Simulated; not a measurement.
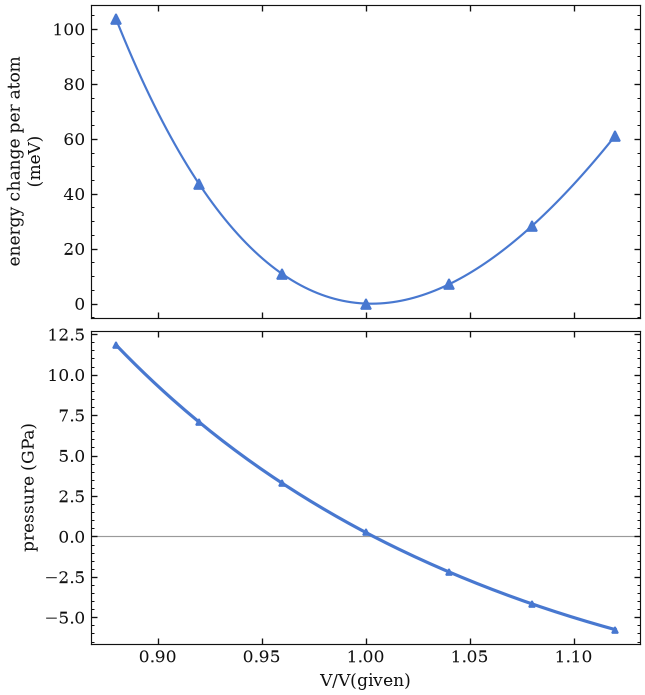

Method: plane-wave DFT, scalar-relativistic PAW made under PBE with cores redone for the functional, no dispersion; the given relaxed cell is scaled uniformly, energy at zero smearing counts from the unscaled cell, pressure at the given Fermi-Dirac smearing is positive in compression. Level: PBEsol, no spin polarisation.

wave cutoff 420 eV; smearing width 0.1 eV; k mesh 12×12×7.

Cell as given: a = 3.315 Å, b = 3.315 Å, c = 5.482 Å, α = 90.00°, β = 90.00°, γ = 120.00°; 2 atoms.

Figure. Energy change per atom and pressure against V/V(given) for Sb, space group P6_3/mmc (No. 194).

V(given) is 26.09 Å³/atom.

A third-order Birch–Murnaghan fit gives V0 = 26.16 Å³/atom, B0 = 66.9 GPa and B′ = 4.4. The energy change per atom is 104 meV at V/V(given) 0.88 and 61 meV at 1.12; the lowest computed point is at V/V(given) 1.00 (0 meV). The pressure falls from 11.83 GPa at V/V(given) 0.88 to −5.76 GPa at 1.12, and changes sign near 1.00.

Timing: 7 timed runs behind this (PBEsol equation of state; inputs of 2 atoms) needed 2 to 3.2 s of wall time each (median 2.7 s), on 2 threads (processor not recorded). The program was a development build.
